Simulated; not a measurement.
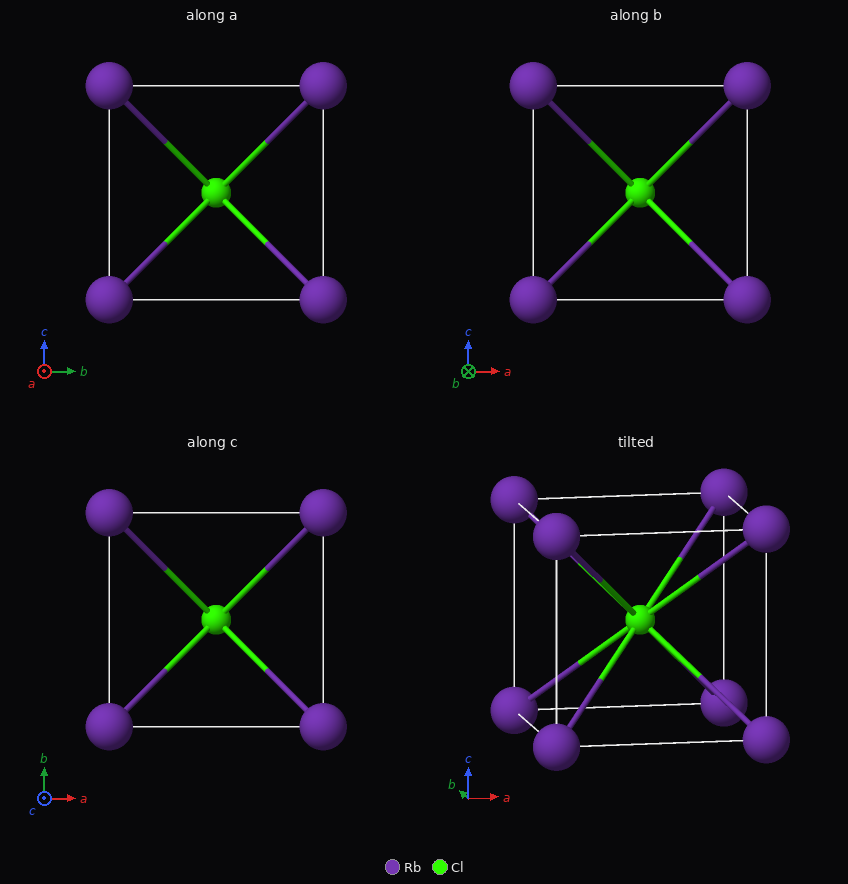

Crystal structure, ball-and-stick style, seen along the a axis, along the b axis, along the c axis and slightly off an axis. One conventional unit cell is outlined, and atoms on its boundary appear in each equivalent place.

Lattice parameters: a = 3.9325 Å, b = 3.9325 Å, c = 3.9325 Å, α = 90.000°, β = 90.000°, γ = 90.000°.

Write the structure as a CIF with its space group and independent sites.

Answer.
```cif
data_structure
_symmetry_space_group_name_H-M 'P m -3 m'
_symmetry_Int_Tables_number 221
_cell_length_a 3.9325
_cell_length_b 3.9325
_cell_length_c 3.9325
_cell_angle_alpha 90.000
_cell_angle_beta 90.000
_cell_angle_gamma 90.000
_cell_volume 60.81
loop_
_atom_site_label
_atom_site_type_symbol
_atom_site_symmetry_multiplicity
_atom_site_Wyckoff_symbol
_atom_site_fract_x
_atom_site_fract_y
_atom_site_fract_z
_atom_site_occupancy
Rb1 Rb 1 a 0.0000 0.0000 0.0000 1
Cl1 Cl 1 b 0.5000 0.5000 0.5000 1
```

Provenance: a structure type filled with these elements by a generator (whether the compound takes this form wasn't checked). Earlier steps of the study may have refined or changed the cell and positions. The program was used for an electronic-structure calculation on it.

The HSE06 single point behind this (2 atoms in its input) took 7.5 s (wall time) on 4 threads of Arm Neoverse N1, with a peak memory of 0.67 GiB. Command: `dft run input.yaml --threads 4 --pin off --max-ram 3686MiB --backend cpu --events-out ev --progress --plain --runs-dir out`. The host was shared, and the program was a development build.
